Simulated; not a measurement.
System: ScAlN$_{2}$ (ordered alloy on wurtzite lattice), space group P3m1 (No. 156), 4 atoms in the cell, relaxed with r2SCAN; a = 3.322 Å, c = 5.167 Å (hexagonal axes). Starting point: PBE, built-in PAW set, no spin polarisation, no spin-orbit coupling, 6×6×4 k mesh, 420 eV cutoff, fixed occupations. Many-body step: G0W0 with empty bands 185, screening cutoff 140 eV and frequency treatment contour deformation.

In PBE the smallest gap over these k points is 3.21 eV, with direct gaps of 3.21 eV at H, 3.32 eV at K and 3.59 eV at Γ.

**What does G0W0 give?**

Over the k points that were corrected, the smallest gap goes from 3.21 eV in PBE (direct at H) to 4.15 eV in G0W0 (H to Γ), a change of +0.94 eV (+29 %). Counted from the valence top, the lowest empty level moves by +1.36 eV at H, +1.26 eV at K and +0.89 eV at Γ; over the 21 points that were corrected the shifts run from +0.89 to +1.55 eV: a spread of 0.66 eV on a mean of 1.29 eV, so one scissor shift doesn't describe this level. Only two empty levels a point were corrected, so a higher one could drop under them. The top filled level also moves against the valence top, by −0.22 eV at A. The quasiparticle weight (renormalisation factor) lies between 0.75 and 0.80 for the top filled and first empty levels.

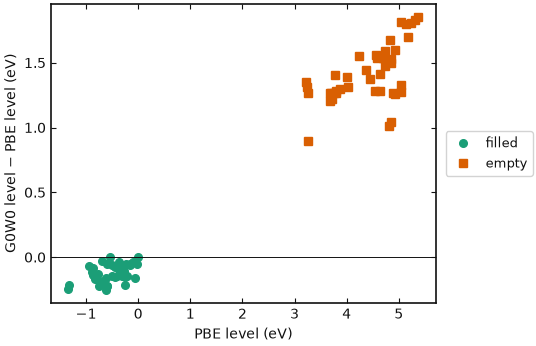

Change of each level from PBE to G0W0 against its PBE energy, both sets counted from their own valence top.

| k point | PBE direct gap (eV) | G0W0 direct gap (eV) |
| --- | --- | --- |
| H | 3.21 | 4.57 |
| K | 3.32 | 4.74 |
| Γ | 3.59 | 4.56 |

The cell was built by a generator and needn't be a form met in nature. Bands, cutoffs and mesh are finite, so these values aren't at the basis limit.

Cost: the run behind this (4 atoms in its input) needed 4.4 min of wall time on 2 threads of Arm Neoverse V1, with a peak memory of 0.55 GiB. The command was `dft run input.yaml --threads 2 --pin off --max-ram 3686MiB --backend cpu --events-out ev --progress --plain --runs-dir out`. The host was shared, and the program was a development build.
